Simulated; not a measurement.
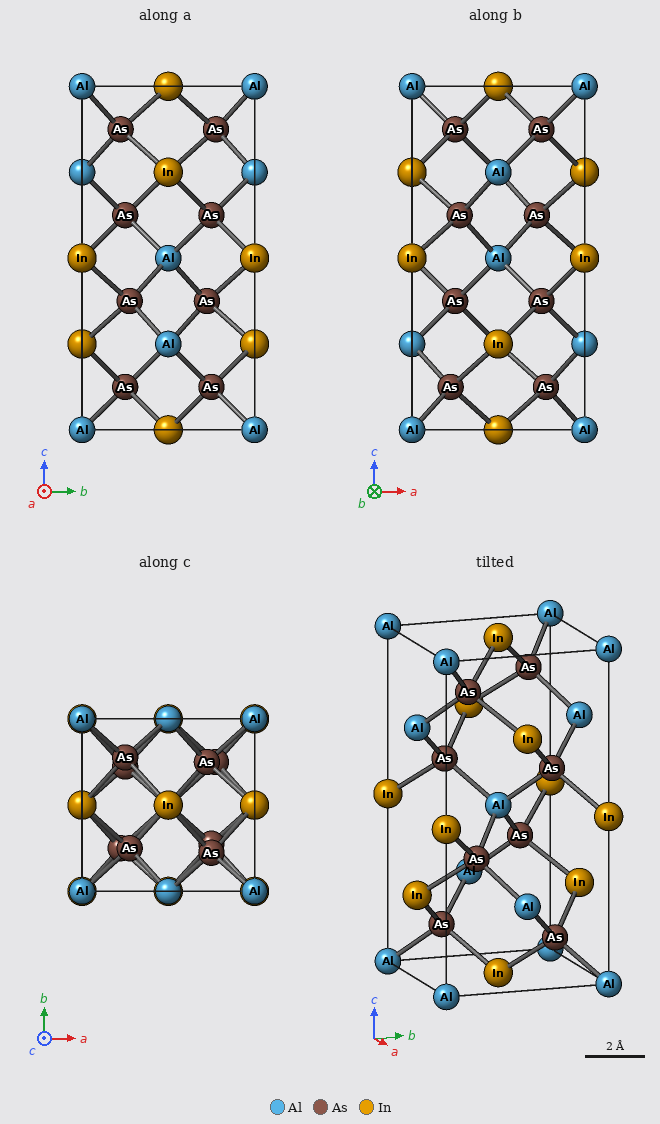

The figure gives a ball-and-stick picture of the atoms, viewed along the a axis, along the b axis, along the c axis and slightly off an axis. One conventional unit cell is framed, with atoms on its boundary repeated.

Lattice parameters: a = 5.891 Å, b = 5.891 Å, c = 11.731 Å, α = 90.00°, β = 90.00°, γ = 90.00°. Put a along x and b in the xy plane.

> Give the structure in the form of a POSCAR file, with free fractional coordinates to two decimals.

```
Al As In
1.0
     5.891    0.000    0.000
     0.000    5.891    0.000
     0.000    0.000   11.731
Al As In
4 8 4
Direct
  0.00 0.00 0.00
  0.00 0.50 0.25
  0.50 0.50 0.50
  0.50 0.00 0.75
  0.22 0.25 0.1250
  0.25 0.72 0.3750
  0.78 0.75 0.1250
  0.75 0.28 0.3750
  0.72 0.75 0.6250
  0.75 0.22 0.8750
  0.28 0.25 0.6250
  0.25 0.78 0.8750
  0.50 0.50 0.00
  0.50 0.00 0.25
  0.00 0.00 0.50
  0.00 0.50 0.75
```

Provenance: a structure type filled with these elements by a generator (whether the compound takes this form wasn't checked). Earlier steps of the study may have refined or changed the cell and positions. It went into a calculation with the program.

The PBE0 single point behind this (8 atoms in its input) took 2 min of wall time on one NVIDIA H100 GPU, with 2 threads of AMD EPYC 7R13 (Zen 3). The host was shared, and the program was a development build.
